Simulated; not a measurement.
Ga2AsP

```cif
data_structure
_symmetry_space_group_name_H-M 'P 1'
_symmetry_Int_Tables_number 1
_cell_length_a 3.9184
_cell_length_b 6.7835
_cell_length_c 6.4565
_cell_angle_alpha 90.000
_cell_angle_beta 90.000
_cell_angle_gamma 90.000
_cell_volume 171.62
loop_
_atom_site_label
_atom_site_type_symbol
_atom_site_fract_x
_atom_site_fract_y
_atom_site_fract_z
_atom_site_occupancy
P1 P 0.00000 0.92023 0.99853 1
As1 As 0.50000 0.41388 0.00251 1
P2 P 0.50000 0.07977 0.49853 1
As2 As 0.00000 0.58612 0.50251 1
Ga1 Ga 0.00000 0.92346 0.36796 1
Ga2 Ga 0.50000 0.40899 0.38100 1
Ga3 Ga 0.50000 0.07654 0.86796 1
Ga4 Ga 0.00000 0.59101 0.88100 1
```

Space group Pmn2₁; started from the ordered alloy on wurtzite lattice prototype, which need not be the ambient phase.

The calculation used DFT, r2SCAN, plane waves, PAW.

Question: What will maps of the valence pseudo-density and electron localisation function show?

Answer: Ga–P (2.36 Å): ρ is about 0.56 e/Å³ halfway; the ELF peaks at about 0.90 in the valence shell of P, 0.8 Å from its nucleus, and is about 0.80 at the midpoint.
Ga–As (2.44 Å): ρ is about 0.52 e/Å³ halfway, with its minimum of 0.45 e/Å³ about 1.1 Å from Ga; the ELF peaks at about 0.80 between the atoms: a shared electron pair.

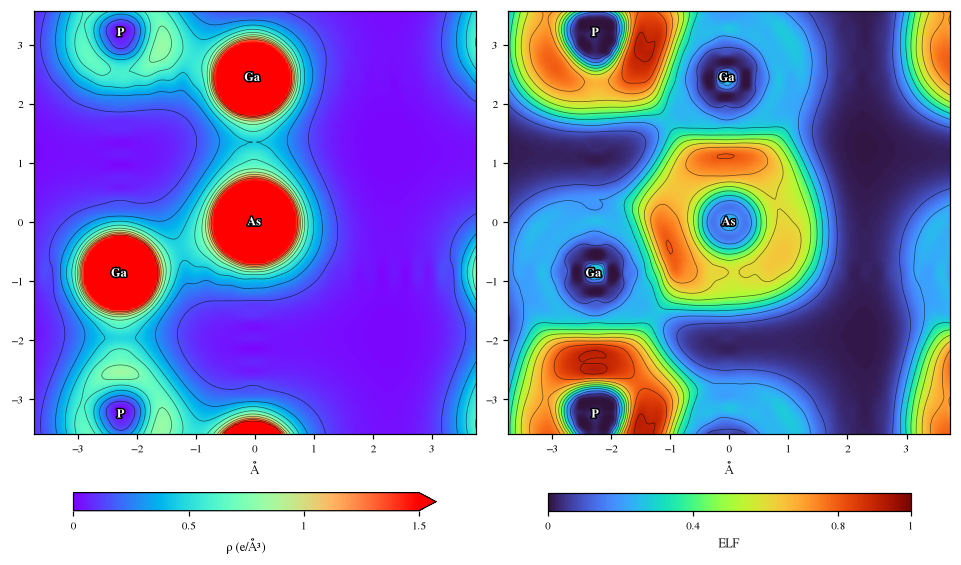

Computed valence pseudo-density and electron localisation function on the (100) plane of the conventional cell, in this order. 

Core electrons are frozen (PAW), and the valence fields are smoothed inside the atomic spheres.

The r2SCAN single point behind this (8 atoms in its input) took 22 s of wall time on 4 threads of Arm Neoverse V2, with a peak memory of 0.91 GiB. Command: `dft run input.yaml --threads 4 --pin off --max-ram 6451MiB --backend cpu --events-out ev --progress --plain --runs-dir out`. The host was shared, and the program was a development build.
